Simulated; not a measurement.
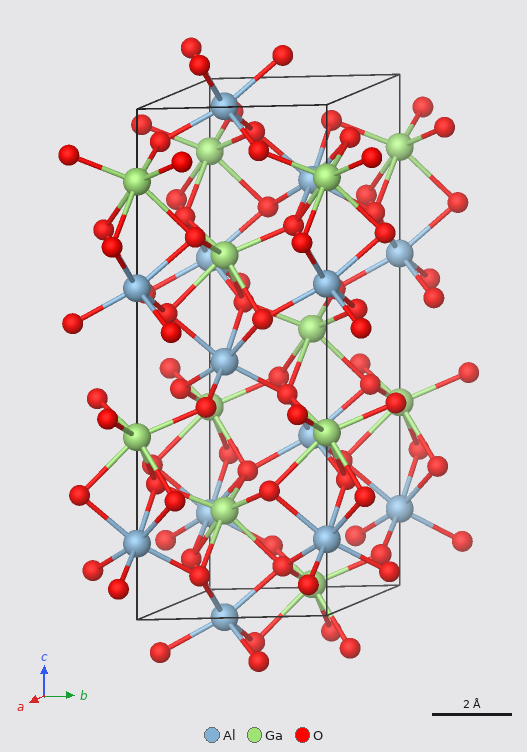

Ball-and-stick drawing of the structure, looking slightly off an axis. The frame is the conventional unit cell; atoms at its boundary are shown with their periodic copies. A few atoms beyond the faces are included.

AlGaO₃, space group R3c (No. 161), a = 4.87 Å, b = 4.87 Å, c = 13.19 Å, α = 90.00°, β = 90.00°, γ = 120.00°.

The numbers come from an electronic-structure code, difference of finished runs, DFT, PBE, plane waves, PAW, using a basis cut at 420 eV.

Q: What is the electronic character?

A: An insulator at this level, with a gap of 4.07 eV.

Source of the structure: a structure type filled with these elements by a generator (whether the compound takes this form wasn't checked). Earlier steps of the study may have refined or changed the cell and positions. The program was used for an electronic-structure calculation on it.
